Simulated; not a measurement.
**Nb(100) with 4 layers of random Nb-Ti, 2x2: scattering by chemical disorder**

Aim: the residual resistivity of a random alloy, from Nb(100) with 4 layers of random Nb-Ti, 2x2 and longer regions.

Method: plane-wave DFT, PBE, PAW files; ballistic transport by layer matching (Landauer), zero bias; PAW set soft_1.

## 1. Starting point

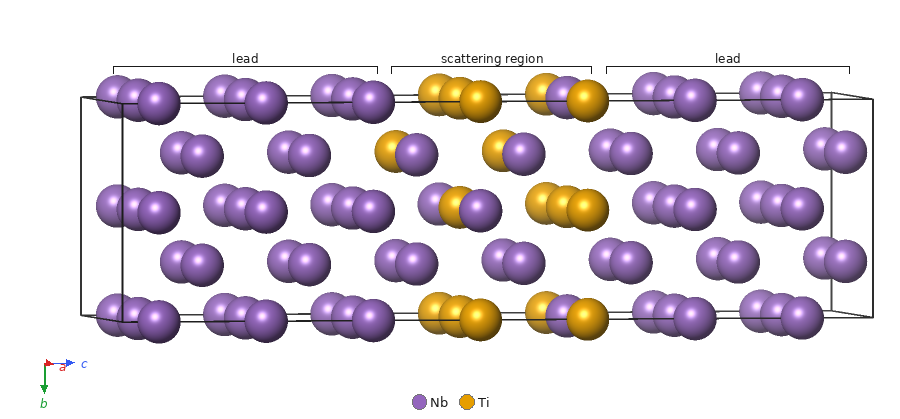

The starting structure, seen from the side, with the c axis across the page (niobium purple, titanium orange). Some periodic images of atoms are drawn too.

The cell holds 56 atoms: 48 Nb and 8 Ti. Its edges and angles: a = 6.613 Å, b = 6.613 Å, c = 23.144 Å, α = 90.0°, β = 90.0°, γ = 90.0°. It derives from Nb. Regions: lead, 40 atoms (40 Nb); scattering region, 16 atoms (8 Ti and 8 Nb). The structure is stacked along c, and the current runs across the ab planes.

## 2. With 4 alloy layers

In 4 layers a share of 0.5 of the sites is given to Ti at random. The layers about the cell's end stay perfect and serve as the lead. Disorder leaves little or no symmetry, which makes such runs dear. Energies from -0.05 to 0.05 eV in steps of 0.05 eV are too few for the program's thermal sum, so it prints no conductance; for a metal the transmission near the Fermi level serves, at a fraction of the cost.

input.yaml

```yaml
crystal:
  lattice:
    - [6.6126, 0.0, 0.0]
    - [0.0, 6.6126, 0.0]
    - [0.0, 0.0, 23.1441]
  atoms:
    - { symbol: Nb, position: [0.0, 0.0, 0.0357142857] }
    - { symbol: Nb, position: [0.0, 0.5, 0.0357142857] }
    - { symbol: Nb, position: [0.5, 0.0, 0.0357142857] }
    - { symbol: Nb, position: [0.5, 0.5, 0.0357142857] }
    - { symbol: Nb, position: [0.25, 0.25, 0.1071428571] }
    - { symbol: Nb, position: [0.25, 0.75, 0.1071428571] }
    - { symbol: Nb, position: [0.75, 0.25, 0.1071428571] }
    - { symbol: Nb, position: [0.75, 0.75, 0.1071428571] }
    - { symbol: Nb, position: [0.0, 0.0, 0.1785714286] }
    - { symbol: Nb, position: [0.0, 0.5, 0.1785714286] }
    - { symbol: Nb, position: [0.5, 0.0, 0.1785714286] }
    - { symbol: Nb, position: [0.5, 0.5, 0.1785714286] }
    - { symbol: Nb, position: [0.25, 0.25, 0.25] }
    - { symbol: Nb, position: [0.25, 0.75, 0.25] }
    - { symbol: Nb, position: [0.75, 0.25, 0.25] }
    - { symbol: Nb, position: [0.75, 0.75, 0.25] }
    - { symbol: Nb, position: [0.0, 0.0, 0.3214285714] }
    - { symbol: Nb, position: [0.0, 0.5, 0.3214285714] }
    - { symbol: Nb, position: [0.5, 0.0, 0.3214285714] }
    - { symbol: Nb, position: [0.5, 0.5, 0.3214285714] }
    - { symbol: Ti, position: [0.25, 0.25, 0.3928571429] }
    - { symbol: Nb, position: [0.25, 0.75, 0.3928571429] }
    - { symbol: Nb, position: [0.75, 0.25, 0.3928571429] }
    - { symbol: Nb, position: [0.75, 0.75, 0.3928571429] }
    - { symbol: Ti, position: [0.0, 0.0, 0.4642857143] }
    - { symbol: Nb, position: [0.0, 0.5, 0.4642857143] }
    - { symbol: Ti, position: [0.5, 0.0, 0.4642857143] }
    - { symbol: Ti, position: [0.5, 0.5, 0.4642857143] }
    - { symbol: Ti, position: [0.25, 0.25, 0.5357142857] }
    - { symbol: Nb, position: [0.25, 0.75, 0.5357142857] }
    - { symbol: Nb, position: [0.75, 0.25, 0.5357142857] }
    - { symbol: Nb, position: [0.75, 0.75, 0.5357142857] }
    - { symbol: Ti, position: [0.0, 0.0, 0.6071428571] }
    - { symbol: Ti, position: [0.0, 0.5, 0.6071428571] }
    - { symbol: Nb, position: [0.5, 0.0, 0.6071428571] }
    - { symbol: Ti, position: [0.5, 0.5, 0.6071428571] }
    - { symbol: Nb, position: [0.25, 0.25, 0.6785714286] }
    - { symbol: Nb, position: [0.25, 0.75, 0.6785714286] }
    - { symbol: Nb, position: [0.75, 0.25, 0.6785714286] }
    - { symbol: Nb, position: [0.75, 0.75, 0.6785714286] }
    - { symbol: Nb, position: [0.0, 0.0, 0.75] }
    - { symbol: Nb, position: [0.0, 0.5, 0.75] }
    - { symbol: Nb, position: [0.5, 0.0, 0.75] }
    - { symbol: Nb, position: [0.5, 0.5, 0.75] }
    - { symbol: Nb, position: [0.25, 0.25, 0.8214285714] }
    - { symbol: Nb, position: [0.25, 0.75, 0.8214285714] }
    - { symbol: Nb, position: [0.75, 0.25, 0.8214285714] }
    - { symbol: Nb, position: [0.75, 0.75, 0.8214285714] }
    - { symbol: Nb, position: [0.0, 0.0, 0.8928571429] }
    - { symbol: Nb, position: [0.0, 0.5, 0.8928571429] }
    - { symbol: Nb, position: [0.5, 0.0, 0.8928571429] }
    - { symbol: Nb, position: [0.5, 0.5, 0.8928571429] }
    - { symbol: Nb, position: [0.25, 0.25, 0.9642857143] }
    - { symbol: Nb, position: [0.25, 0.75, 0.9642857143] }
    - { symbol: Nb, position: [0.75, 0.25, 0.9642857143] }
    - { symbol: Nb, position: [0.75, 0.75, 0.9642857143] }
kpoints:
  mp_grid: { grid: [4, 4, 1] }
hamiltonian:
  xc: pbe
  pseudopotentials: { kind: paw, paw: { folder: soft_1 } }
scf:
  occupations: { method: fermi_dirac, width: 0.1 }
output:
  transmission: { leads: [[0, 4]], kmesh: [8, 8], e_range: [-0.05, 0.05], de: 0.05 }
  write_potential: true
  write_density: true
  volumetric_format: npy
```

The run is started by

```bash
> dft run input.yaml --threads 4 --pin off --max-ram 15360MiB --backend cpu --events-out ev --progress --plain --runs-dir out
```

Numbers of over 12 decimals in the logs are rounded to 6 here.

The log of the run:

```text
Engine: dft, aarch64-unknown-linux-gnu
Pseudopotentials: kind: paw
Pseudopotential: Nb, paw, valence charge 13, recommended cutoff 420 eV (normal), soft_1/Nb.paw
Pseudopotential: Ti, paw, valence charge 12, recommended cutoff 420 eV (normal), soft_1/Ti.paw
Functional definition: PBE
  parameter kappa = 0.804
  parameter beta = 0.066725
  exchange = pbe_x(kappa = kappa, mu = beta*pi^2/3)
  correlation = pbe_c(beta = beta)
Crystal: 56 atoms, lattice volume = 1012.010 Å³
Basis set: ecut = 420 eV, 19757 PW (Γ)
Bands: 432, of which v1, the nominal top of the filled ones, is band 360 counted from 1 (359 counted from 0)
Symmetry: 2 space group operations
Space group: Cm (ITA 8), of the structure as read, at distance tolerance 1.0e-4 Å
k-points: 7 of 16 (time reversal used)
Non-local potential: Nb, projectors of the file, l = 0: 3, l = 1: 2, l = 2: 2, l = 3: 1
Non-local potential: Ti, projectors of the file, l = 0: 3, l = 1: 2, l = 2: 3, l = 3: 1
PAW form: soft (Blöchl's): semilocal exchange-correlation on the pseudo side does not see the compensation charge
PAW one-centre angular grid: Nb, 590 points (default); XC on 64 Gauss nodes
PAW one-centre angular grid: Ti, 590 points (default); XC on 64 Gauss nodes
Initial density: superposition of atomic densities (chi_scale 0.1, normalization cell, long waves kept (reshape's long-wave potential 0.69 eV rms))
Initial wavefunctions: pseudopotential atomic-orbital guess
Functional: x = pbe(κ = 0.804, μ = 0.219515), c = pbe(β = 0.066725)
SCF iter   1: F=—  HF=-238577.201165 eV  |F-HF|=—  |Δ(HF+E_count)|=         —  Δρ=1.36e-1  dr2=5.37e3  ethr=3.10e-3  ⟨swp⟩=6.9  Hψ=11268  notcnv=0
preconditioner: auto → Kerker (q_TF=auto, 2.578 Å⁻¹)  [metal: Δε(μ)=0.012 eV  Ē_g=3.352 eV  σ=0.100 eV  W_gap=0.03  n_scr=294 (ndim 8)  ℏωp=19.3 eV  f_vac=0.000  D(μ)=61.11/eV (n_scr^D=636)]
SCF iter   2: F=—  HF=-238528.938980 eV  |F-HF|=—  |Δ(HF+E_count)|=    4.83e1  Δρ=8.02e-2  dr2=1.97e3  ethr=3.10e-3  ⟨swp⟩=5.1  Hψ=7690  notcnv=0
SCF iter   3: F=—  HF=-238513.121973 eV  |F-HF|=—  |Δ(HF+E_count)|=    1.58e1  Δρ=3.65e-2  dr2=6.90e2  ethr=3.10e-3  ⟨swp⟩=4.4  Hψ=6959  notcnv=0
SCF iter   4: F=—  HF=-238509.618223 eV  |F-HF|=—  |Δ(HF+E_count)|=    3.50e0  Δρ=1.52e-2  dr2=1.02e2  ethr=3.10e-3  ⟨swp⟩=3.0  Hψ=3760  notcnv=0
SCF iter   5: F=—  HF=-238509.089979 eV  |F-HF|=—  |Δ(HF+E_count)|=   5.28e-1  Δρ=2.05e-3  dr2=2.98e-1  ethr=3.10e-3  ⟨swp⟩=3.0  Hψ=4675  notcnv=0
SCF iter   6: F=—  HF=-238509.085128 eV  |F-HF|=—  |Δ(HF+E_count)|=   4.85e-3  Δρ=4.94e-4  dr2=4.79e-2  ethr=4.14e-5  ⟨swp⟩=2.4  Hψ=3501  notcnv=0
SCF iter   7: F=—  HF=-238509.084862 eV  |F-HF|=—  |Δ(HF+E_count)|=   2.66e-4  Δρ=1.83e-4  dr2=1.02e-3  ethr=6.65e-6  ⟨swp⟩=1.0  Hψ=3089  notcnv=0
SCF iter   8: F=—  HF=-238509.084845 eV  |F-HF|=—  |Δ(HF+E_count)|=   1.66e-5  Δρ=3.65e-5  dr2=2.94e-4  ethr=1.42e-7  ⟨swp⟩=1.9  Hψ=3522  notcnv=0
SCF iter   9: F=—  HF=-238509.084839 eV  |F-HF|=—  |Δ(HF+E_count)|=   6.21e-6  Δρ=1.94e-5  dr2=1.04e-4  ethr=4.08e-8  ⟨swp⟩=1.0  Hψ=3024  notcnv=0
SCF iter  10: F=—  HF=-238509.084836 eV  |F-HF|=—  |Δ(HF+E_count)|=   2.59e-6  Δρ=3.29e-6  dr2=1.89e-6  ethr=1.44e-8  ⟨swp⟩=1.0  Hψ=3024  notcnv=0
SCF iter  11: F=—  HF=-238509.084168 eV  |F-HF|=—  |Δ(HF+E_count)|=   6.68e-4  Δρ=6.86e-7  dr2=3.58e-8  ethr=1.39e-11  ⟨swp⟩=7.7  Hψ=9487  notcnv=0
SCF iter  12: F=-238509.084168 eV  HF=-238509.084168 eV  |F-HF|=5.82e-10  |Δ(HF+E_count)|=  2.33e-10  Δρ=1.07e-7  dr2=6.17e-10  ethr=4.97e-12  ⟨swp⟩=1.0  Hψ=6626  notcnv=0
SCF 1 converged in 12 iterations: F = -238509.084168 eV  dr2 = 6.17e-10
  greatest PAW one-centre occupation: 0.999 electrons in one spin orbital (limit 2), on the Ti atom at site 28 (counted from 0), in its partial waves of l = 0
transmission: 90 of 882 steps passed
transmission: 180 of 882 steps passed
[...]
transmission: 882 of 882 steps passed
SCF converged after 12 iterations
Free energy (F): -238509.084168 eV
Harris-Foulkes:  -238509.084168 eV  (|F-HF|=5.82e-10)
Internal energy: -238506.136477 eV  (E = F + TS)
E sigma→0 (E₀):  -238507.610322 eV
Entropy (-TS):   -2.947691 eV (-52.637 meV/atom)
Fermi energy:    16.980739 eV
--- Per-component energies (eV) ---
  E_band       = -4625.304547
  E_kinetic    = 20159.756330
  E_local      = -38575.803400  (includes V_loc(G=0)·N_el)
  E_nonlocal   = 5044.742965
  E_hartree    = 13293.359395
  E_xc         = -8884.341655
  E_vxc        = -10795.276723  (∫ρ·V_xc dr)
  E_paw        = -156283.607978  (= ΣΔE_a)
  E_vpaw       = -7045.443560  (= ΣTr[D̂ρ^β])
  E_aug_tail   = 0.001222  (compensation charges beyond the density's cutoff)
  E_ewald      = -73260.243356
  E_smearing   = -2.947691  (= −TS)
  E_closure    = -0.000000  (closes the sum)
  Σ components = -238509.084168   (vs F -238509.084168, Δ=0.00e0)
--- Band table (eV; the first three rows and the last of 7) ---
  k-point 0: bands = [... 356 lower, 17.2956, 17.3124, 17.3134, 17.3244, 17.3261, 17.3877, 17.4114, 17.4173, ... 68 higher]
  k-point 1: bands = [... 356 lower, 17.1470, 17.1592, 17.1780, 17.1965, 17.2507, 17.2724, 17.3299, 17.3417, ... 68 higher]
  k-point 2: bands = [... 356 lower, 16.9189, 16.9240, 16.9293, 16.9324, 16.9371, 16.9565, 16.9826, 16.9896, ... 68 higher]
  k-point 6: bands = [... 356 lower, 16.4248, 16.4513, 16.4879, 16.4924, 16.5060, 16.5218, 16.5306, 16.5420, ... 68 higher]
--- Transmission ---
  basis      : 385 plane waves across, 42 finite elements along
  points     : 21, standing for a mesh of 8 x 8
  energies   : 3 from -0.050000 to 0.050000 eV about the Fermi level, 0.050000 eV apart; the leads are filled to 0.000000 eV, and channels, transmission and decay are at 0.000000 eV
  crystal 0  : Nb4, at the sites [0, 4], period 1.6531 Å, over 16.53 Å; its Hamiltonian steps by up to 4.0 meV
    offset         : up to 0.0000 Å between an atom of the period and one for which it stands
    channels       : 1.060938e1 a spin
    conductance    : none, the energies end too early or step too widely for 300 K: set another output.transmission.e_range or a lower de, or, where they end at an eighth of basis.ecutwfc, a higher one
  junction   : crystal 0 to crystal 0, 0.70 to 22.19 Å
    transmission   : 6.618236e0 a spin
    conductance    : none, the energies end too early or step too widely for 300 K: set another output.transmission.e_range or a lower de, or, where they end at an eighth of basis.ecutwfc, a higher one
```

It took 9.8 min on 4 threads of Arm Neoverse V2, shared host; peak memory 8 GiB; 32 min of CPU time.

The column dr2 measures how far the density is from self-consistency, as an energy; F and HF (Harris–Foulkes) agree once it is small.

Numbers from this step:

| Property | Result |
| --- | --- |
| free energy | -238509.0842 eV |
| energy at zero smearing | -238507.6103 eV |
| Fermi energy | 16.98 eV |
| cell area | 43.73 Å² |
| transmission per spin nearest the Fermi level | 6.618 |
| open channels per spin nearest the Fermi level | 10.61 |
| step of the lead's potential | 4 meV |

Per spin. The transmission, zone mean by energy, zero at the Fermi level:

```tsv
energy (eV)	transmission, zone mean
-0.0500	6.97
0.0000	6.62
0.0500	6.66
```

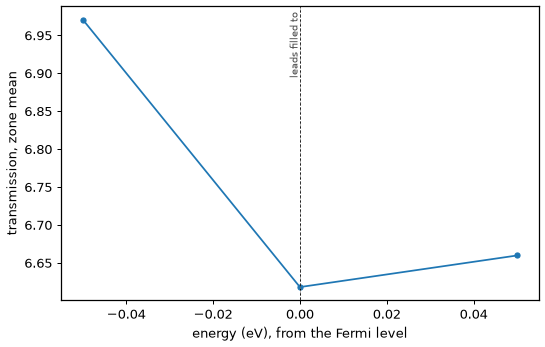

Transmission, zone mean, plotted against energy.

Per spin. The open channels, zone mean, lead by energy, zero at the Fermi level:

```tsv
energy (eV)	open channels, zone mean, lead
-0.0500	11.4
0.0000	10.6
0.0500	10.2
```

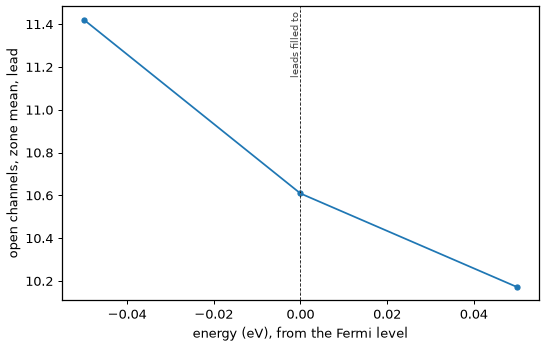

Open channels, zone mean, lead, plotted against energy.

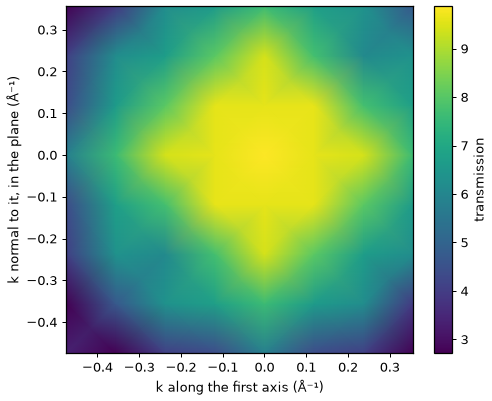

Transmission over k1 and k2. At 0.0000 eV from the Fermi level.

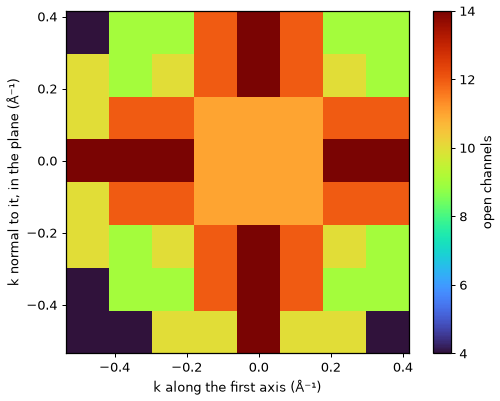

Open channels over k1 and k2. At 0.0000 eV from the Fermi level.

Over the solved energies the transmission per spin lies between 6.62 and 6.97, out of 10.7 channels of the lead on average (up to 11.4).

(Continued in part 2 of 2.)

[Logs are printed without paths, hosts, clocks, repeated set-up lines and the standing remarks that a program may print on its own settings, such as how far it seeks lower states.]

[Hosts, paths, dates, database ids (printed as entryN), source tags and the programs' standing remarks are cut or masked in the printed files.]
